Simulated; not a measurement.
## Mending a single-point calculation on W

System: W (P6₃/mmc, 4 atoms in the cell).
Method of run 1: DFT, r2SCAN, plane waves, PAW.

The structure was built on a prototype by a generator; it need not be a known phase. Text and figures count atoms from 1; the logs count them from 0 in places.

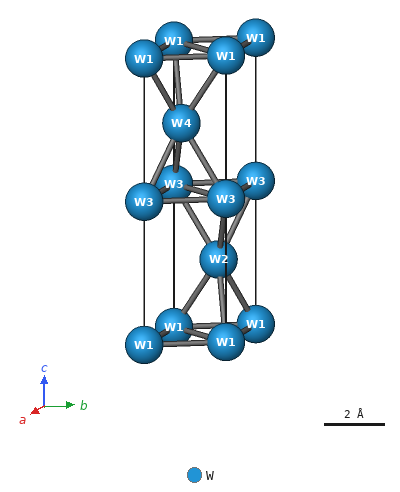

The input geometry (ball-and-stick view of the cell of the calculation, seen slightly off an axis; atoms are numbered from 1 in the order of the input). Near neighbours in the crystal (not all of them lie inside the picture): W has 12 W at 2.76 to 2.93 Å.

Input, run 1:
```yaml
crystal:
  lattice:
    - [2.7641322193, 0.0, 0.0]
    - [-1.3820661096, 2.3938087213, 0.0]
    - [0.0, 0.0, 9.8316156544]
  atoms:
    - { symbol: W, position: [0.0, 0.0, 0.0] }
    - { symbol: W, position: [0.3333333333, 0.6666666667, 0.25] }
    - { symbol: W, position: [0.0, 0.0, 0.5] }
    - { symbol: W, position: [0.6666666667, 0.3333333333, 0.75] }
  symmetry: { detect: false }
basis:
  ecutwfc: 500
  precision: f64
kpoints:
  mp_grid: { grid: [30, 30, 10] }
hamiltonian:
  xc: r2scan
scf:
  occupations: { method: gaussian, width: 0.1 }
  eigensolver: { kind: davidson }
output:
  forces: true
  eigenvalues: true
  stress: true
```

Launched with:
```bash
dft run input.yaml --threads 1 --pin off --max-ram 2560MiB --backend cpu --events-out ev --progress --plain --runs-dir out
```

Hardware: 1 thread of Arm Neoverse V1, 24 GiB of memory available, shared host.

Output (run 1):
```
Engine: dft, aarch64-unknown-linux-gnu
Pseudopotentials: kind: paw
Pseudopotential: W, paw, valence charge 14, recommended cutoff 500 eV (meta_gga), W.paw
Functional definition: r2SCAN
  parameter k0 = 0.174
  parameter k1 = 0.065
  parameter a1 = 4.9479
  exchange = r2scan_x(k0 = k0, k1 = k1, a1 = a1)
  correlation = r2scan_c
name one with --spill-dir DIR, on a local disk that has 2.62 GiB free on top of a fifth of its size, which is kept free (a 1 TiB disk: 207.42 GiB free)
with nothing else changed it takes a maximum of at least 4.56 GiB, with nothing to spare, and 5.02 GiB leaves up to a tenth: --max-ram 5.02GiB where that set the maximum, else more of the term that did, and with no share typed, where 5.02 GiB is over 0.88 of the host's memory or its container's limit, a share of 0.88 or more that holds the maximum too (--max-ram-frac F), where one does; The budget is ten elevenths of this run's memory maximum, which was set by `override`, `--max-ram`. Only more of that lifts it, as far as the next of its terms, where there is one: `probe`, the memory found free on the host or within its container's limit (plus what this process already holds); `hard-limit-fraction`, `--max-ram-frac`'s share of the host's memory or its container's limit, at most the whole. Or run on fewer --threads (every phase holds memory for each worker), or reduce the deck (k-points, bands, cutoff, basis.xc_grid; a resume cannot: its deck is fixed); --dry-run prints the memory plan (there is none under scf.eigensolver.kind: dense, nor of a phonons: deck that is refused for the q-mesh of its integrals; under relax.cell it leaves out what runs after the relaxation; the manual's page Python interface lists what else it leaves out, under The engine at run.memory_plan())
```

Q: What went wrong, and how is the input to be mended?

A: Settings chosen away from the usual ones: crystal.symmetry set to {"detect": false}; scf.eigensolver.kind set to davidson; basis.precision set to f64. The program refused the input: “memory limit exceeded: the `cold-start seed` phase needs 4.56 GiB against the run's memory maximum of 2.50 GiB; largest carriers: wavefunctions 3.77 GiB, plane-wave basis 0.44 GiB, unmodelled-tail allowance 0.28 GiB, ion tables 0.06 GiB, trial-orbital tables 0.00 GiB …”

A run of the same system that converges differs from this input as follows (lines with − go, lines with + come):
```diff
-  symmetry: { detect: false }
-  precision: f64
-  eigensolver: { kind: davidson }
```

Output, shortened to warnings, some set-up lines, iterations and results (run 2):
```
Basis set: ecut = 500 eV, 1619 PW (Γ), exchange–correlation on 96×96×288 points (64 copies of the dense FFT grid, shifted against one another)
Symmetry: 24 space group operations
k-points: 546 of 9000
Initial density: superposition of atomic densities (neutral atoms: chi_scale 0, normalization atom), corrected by the library's trained network
[...]
SCF iter   1: F=—  HF=-41586.943673 eV  |F-HF|=—  |Δ(HF+E_count)|=         —  Δρ=9.34e-3  dr2=3.96e-2  dr2_τ=1.82e-1  ethr=1.77e-3  ⟨swp⟩=4.9  Hψ=73517  notcnv=0
SCF iter   2: F=—  HF=-41586.999432 eV  |F-HF|=—  |Δ(HF+E_count)|=   5.58e-2  Δρ=5.93e-3  dr2=1.32e-2  dr2_τ=9.44e-4  ethr=7.08e-5  ⟨swp⟩=2.2  Hψ=28900  notcnv=0
SCF iter   3: F=—  HF=-41587.001170 eV  |F-HF|=—  |Δ(HF+E_count)|=   1.74e-3  Δρ=1.37e-3  dr2=2.04e-3  dr2_τ=5.03e-4  ethr=2.35e-5  ⟨swp⟩=2.0  Hψ=24683  notcnv=0
SCF iter   4: F=—  HF=-41587.001085 eV  |F-HF|=—  |Δ(HF+E_count)|=   8.52e-5  Δρ=4.07e-4  dr2=7.81e-5  dr2_τ=8.20e-6  ethr=3.65e-6  ⟨swp⟩=2.0  Hψ=23583  notcnv=0
SCF iter   5: F=—  HF=-41587.001090 eV  |F-HF|=—  |Δ(HF+E_count)|=   4.87e-6  Δρ=9.56e-5  dr2=5.20e-6  dr2_τ=8.47e-7  ethr=1.39e-7  ⟨swp⟩=2.4  Hψ=23883  notcnv=0  defer=1
SCF iter   6: F=—  HF=-41587.001090 eV  |F-HF|=—  |Δ(HF+E_count)|=   4.66e-7  Δρ=1.88e-5  dr2=1.47e-7  dr2_τ=1.58e-8  ethr=9.28e-9  ⟨swp⟩=2.5  Hψ=27770  notcnv=0  defer=1
SCF iter   7: F=-41587.001090 eV  HF=-41587.001090 eV  |F-HF|=1.82e-9  |Δ(HF+E_count)|=   9.00e-8  Δρ=3.93e-6  dr2=6.98e-9  dr2_τ=1.27e-9  ethr=1.79e-10  ⟨swp⟩=8.0  Hψ=69314  …
SCF 1 converged in 7 iterations: F = -41587.001090 eV  dr2 = 6.98e-9
SCF converged after 7 iterations
Free energy (F): -41587.001090 eV
Harris-Foulkes:  -41587.001090 eV  (|F-HF|=1.82e-9)
Internal energy: -41586.984535 eV  (E = F + TS)
E sigma→0 (E₀):  -41586.992812 eV
Entropy (-TS):   -0.016555 eV (-4.139 meV/atom)
Fermi energy:    21.497599 eV
--- Per-component energies (eV) ---
  E_band       = -413.834945
  E_kinetic    = 1801.260144
  E_local      = -2489.382434  (includes V_loc(G=0)·N_el)
  E_nonlocal   = 6.099502
  E_hartree    = 892.556593
  E_xc         = -994.796880
  E_vxc        = -1038.015345  (∫ρ·V_xc dr)
  E_paw        = -34372.709753  (= ΣΔE_a)
  E_vpaw       = -532.719448  (= ΣTr[D̂ρ^β])
  E_aug_tail   = -0.000198  (compensation charges beyond the density's cutoff)
  E_vtau       = 53.810225  (kinetic-family band-sum trace: ∫τ·v_τ [+ j·A + Jᵃ·Aᵃ] dr)
  E_ewald      = -6427.659714
  E_core_change = -2.351795  (= ΣΔE_core)
  E_smearing   = -0.016555  (= −TS)
  E_closure    = 0.000000  (closes the sum)
  Σ components = -41587.001090   (vs F -41587.001090, Δ=0.00e0)
--- Forces (eV/Å), atoms counted from 1 ---
  atom   1  W      0.00000000    -0.00000000    -0.00000000
  atom   2  W      0.00000000     0.00000000     0.00000000
  atom   3  W      0.00000000     0.00000000     0.00000000
  atom   4  W     -0.00000000     0.00000000    -0.00000000
  max |Σ_I F_I| component: 9.25e-18 eV/Å
--- Stress (GPa, compression-positive) ---
        0.051616      -0.000000       0.000000
       -0.000000       0.051616      -0.000000
        0.000000      -0.000000       0.021701
  P = ⅓ Tr σ = 0.0416 GPa (0.416 kbar)
```

The two runs side by side:

| quantity | run 1 | run 2 |
| --- | --- | --- |
| outcome | refused | converged |
| free energy per atom (eV) | – | −10396.7503 |
| gap on the mesh (eV) | – | 0.00 |
| pressure (GPa) | – | 0.04 |
| volume per atom (Å³) | – | 16.26 |
| largest force (eV/Å) | – | 0.000 |
| SCF iterations | – | 7 |
| irreducible k-points | – | 546 |
| plane waves at Γ | – | 1619 |

Notes on run 2: Spin–orbit coupling is left out, which matters for W.
